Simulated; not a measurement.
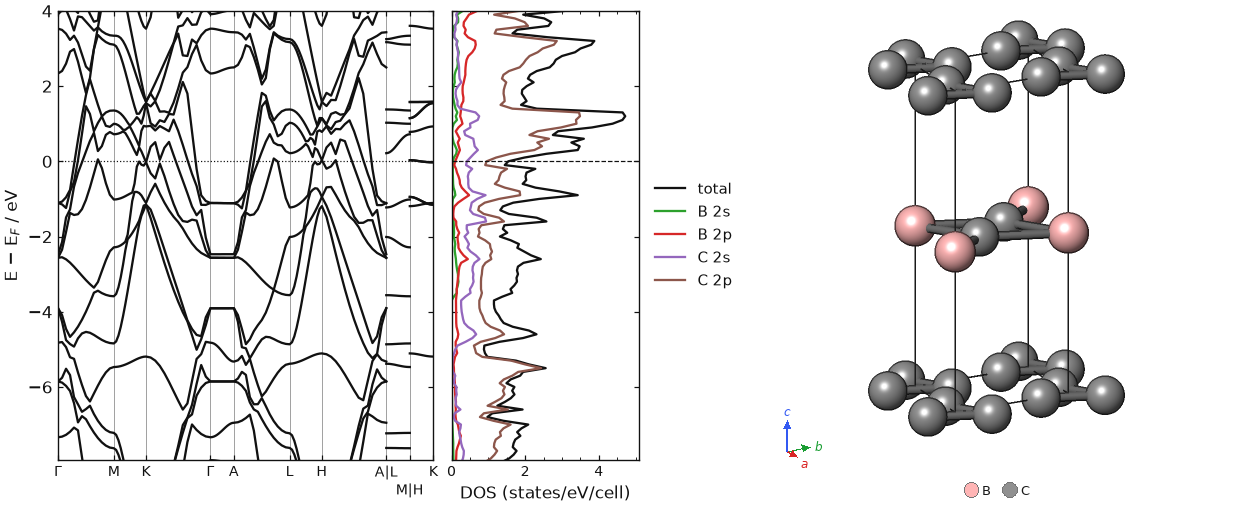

Band structure and density of states, beside the structure. Energies are counted from the Fermi level. The partial curves are projected on Löwdin-orthogonalised atomic shells.

Calculation on BC₅, space group P-62m (No. 189), 6 atoms in the cell; a = 3.35 Å, b = 3.35 Å, c = 6.87 Å, α = 90.00°, β = 90.00°, γ = 120.00°.

Computed with an electronic-structure code: DFT PBE, scalar-relativistic, plane waves, PAW, no spin polarisation, 12×12×6 k mesh.

Question: Is there a gap at the Fermi level?

Answer: A metal: bands cross the Fermi level along this path.

Question: What carries the states at the Fermi level?

Answer: By projected weight, the states within 0.3 eV of the Fermi level are C 2p (65 %) and C 2s (25 %).

Question: What is the density of states at the Fermi level?

Answer: The density of states at the Fermi level isn't well fixed here: it changes fast, and within 0.3 eV it runs from 1.4 to 3.4 per eV and cell.

Question: Which levels at Γ lie nearest to the Fermi level?

Answer: At Γ the nearest levels lie 1.11 eV below and 2.34 eV above the Fermi level.

The structure is an invented one, so it need not be a known or stable phase.

Timing: the PBE single point behind this (6 atoms in its input) took 71 s (wall time) on one thread of Arm Neoverse V2, with a peak memory of 0.4 GiB. Command: `dft run input.yaml --threads 1 --pin off --max-ram 2560MiB --backend cpu --events-out ev --progress --plain --runs-dir out`. The host was shared with other jobs. The program was a development build.
